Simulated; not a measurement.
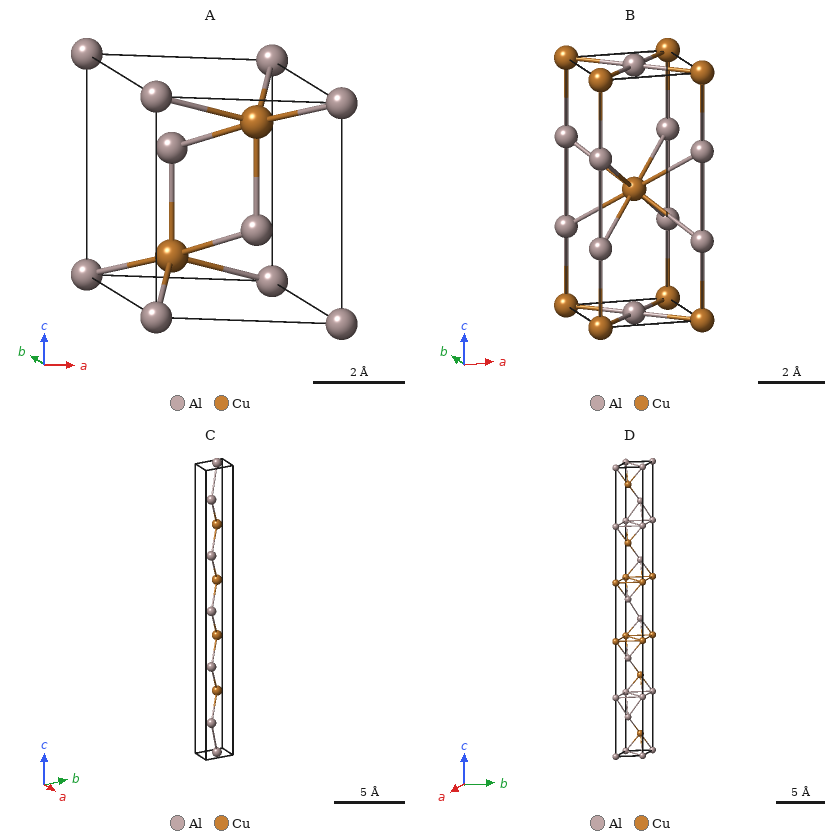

Four structures of Al₃Cu₂, each relaxed to rest (conventional cells in solid outline, small ones repeated, each panel with its own scale). Method: DFT PBE, scalar-relativistic, plane waves, PAW, without spin polarisation.

Name the structure in each panel.

A: 5 atoms a cell on a primitive hexagonal lattice, P-3m1; B: 5 atoms a cell on a primitive tetragonal lattice, P4/mmm; C: 10 atoms a cell on a primitive hexagonal lattice, P-6m2; D: 15 atoms a cell on a rhombohedral (trigonal R) lattice, R-3m.

Rank them by energy, lowest first.

A, then D (+61 meV/atom), C (+77 meV/atom) and B (+289 meV/atom), energies at zero smearing.

Collect the results in a table.

| panel | structure | E − E(lowest) (meV/atom) | volume (Å³/atom) | gap (eV) |
| --- | --- | --- | --- | --- |
| A | P-3m1 | 0 | 15.0 | metal |
| D | R-3m | 61 | 14.4 | metal |
| C | P-6m2 | 77 | 14.3 | metal |
| B | P4/mmm | 289 | 16.4 | metal |

Some of these may be structure types tried for this composition rather than known phases, and the most stable form need not be among them. Gaps are taken on the k-mesh, the band path or extra points of each run.

Wall time of the runs: PBE single point (2 runs, 5 atoms), 81 to 90 s each; PBE cell relaxation (2 runs, 5 to 10 atoms), 4.5 to 6.6 min each. They ran on one thread of Arm Neoverse V2 or Intel Xeon Platinum 8375C (Ice Lake). The times give a sense of scale, and aren't a controlled comparison. The hosts were shared with other jobs. The program was a development build.
